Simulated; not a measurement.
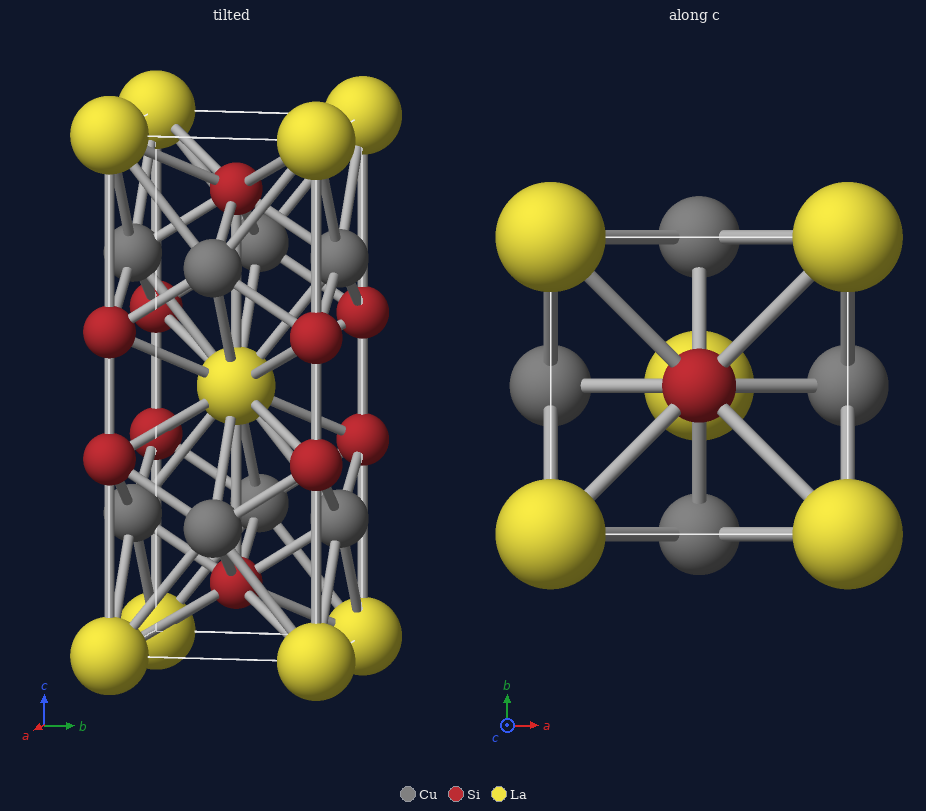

Ball-and-stick representation of a periodic structure, projected slightly off an axis and along the c axis. The wireframe shows the conventional unit cell. Cell: a = 4.09 Å, b = 4.09 Å, c = 10.12 Å, α = 90.00°, β = 90.00°, γ = 90.00°.

The geometry is that of a generated cell, made by putting these elements into a known structure type (the compound may or may not exist in this form), without relaxation. The program was used for an electronic-structure calculation on it.

**Summary of the structure:**

The stoichiometry is LaCu$_{2}$Si$_{2}$. Its lattice is body-centred tetragonal, its space group I4/mmm (No. 139). The structure is of the kind named ThCr₂Si₂ type. With Z = 2, the cell contains 2 La, 4 Cu, 4 Si. Each Si atom is coordinated by five La, four Cu and one Si (about 3.1 to 3.8 Å to La, 2.4 Å to Cu, 2.5 Å to Si). The neighbours of La are ten Si and eight Cu (about 3.1 to 3.8 Å to Si, 3.3 Å to Cu). Some metal-metal contacts may not be counted. The bonds build a three-dimensional framework.

Results below were computed with DFT, PAW plane waves, PBE, spin-orbit; the settings were cutoff 420 eV, k-points about 0.28 Å⁻¹ apart, Fermi-Dirac smearing of 0.069 eV, no moments seeded, so the run stays non-magnetic, spinor wavefunctions.

**Is it conducting or gapped at this level?**

No gap: in this calculation bands cross the Fermi level.

**What net charge does each kind of atom have (Bader)?**

La +1.39 e; Cu -0.27 e; Si -0.43 e.

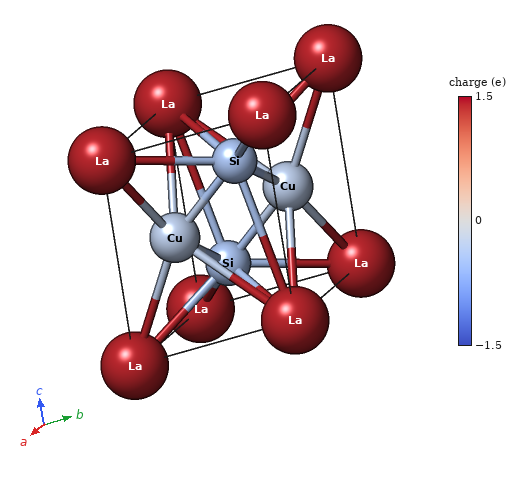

The atoms coloured by those charges. The run's cell of 5 atoms is drawn, so axes and origin can differ from the first picture.

**Are forces and stress small enough to call this relaxed?**

No. The largest force is 0.01 eV/Å. The pressure is 2.1 GPa. The stress isn't hydrostatic: its largest component is 3.5 GPa in size.

Cost: the run behind this (5 atoms in its input) took 81 s (wall time) on 2 threads (processor not recorded). The program was a development build.
